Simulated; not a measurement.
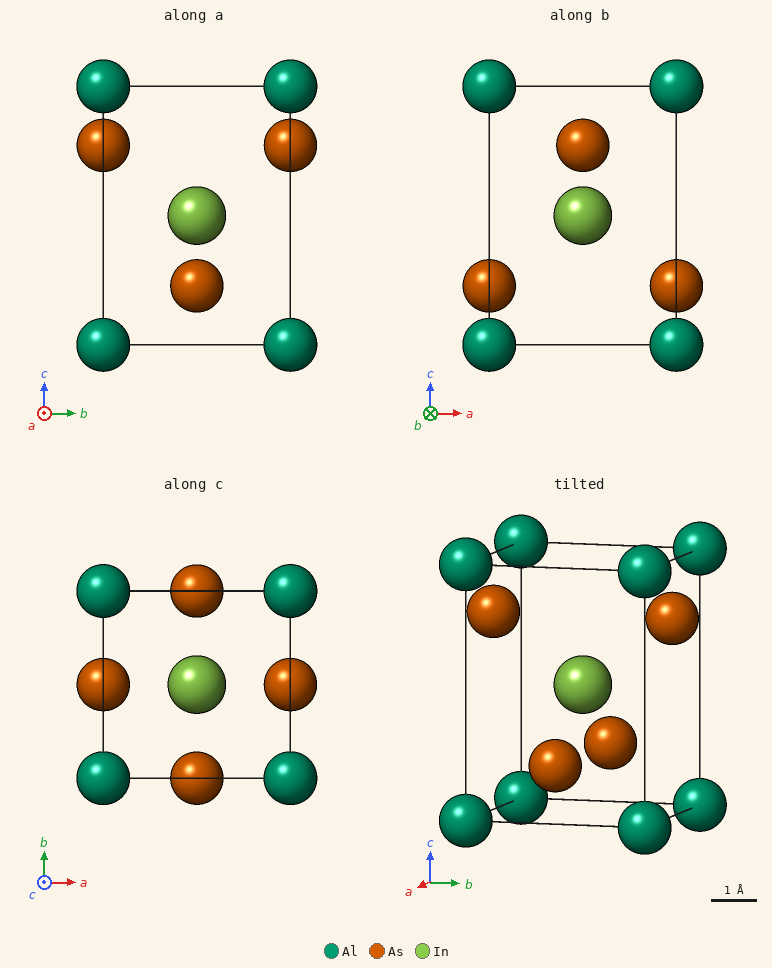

Structure drawing (spheres-only), viewed along the a axis, along the b axis, along the c axis and slightly off an axis. The parallelepiped is the conventional unit cell.

Lattice parameters: a = 4.211 Å, b = 4.211 Å, c = 5.814 Å, α = 90.00°, β = 90.00°, γ = 90.00°. Put a along x and b in the xy plane.

### Transcribe the picture into a POSCAR file, with free fractional coordinates to two decimals.

```
Al As In
1.0
     4.211    0.000    0.000
     0.000    4.211    0.000
     0.000    0.000    5.814
Al As In
1 2 1
Direct
  0.00 0.00 0.00
  0.00 0.50 0.23
  0.50 0.00 0.77
  0.50 0.50 0.50
```

The model was built from a structure type filled with these elements by a generator (whether the compound takes this form wasn't checked). The cell was then strained or its atoms displaced on purpose. The program was used for an electronic-structure calculation on it.

Cost: the HSE06 single point behind this (4 atoms in its input) took 65 s on 4 threads (processor not recorded). The program was a development build.
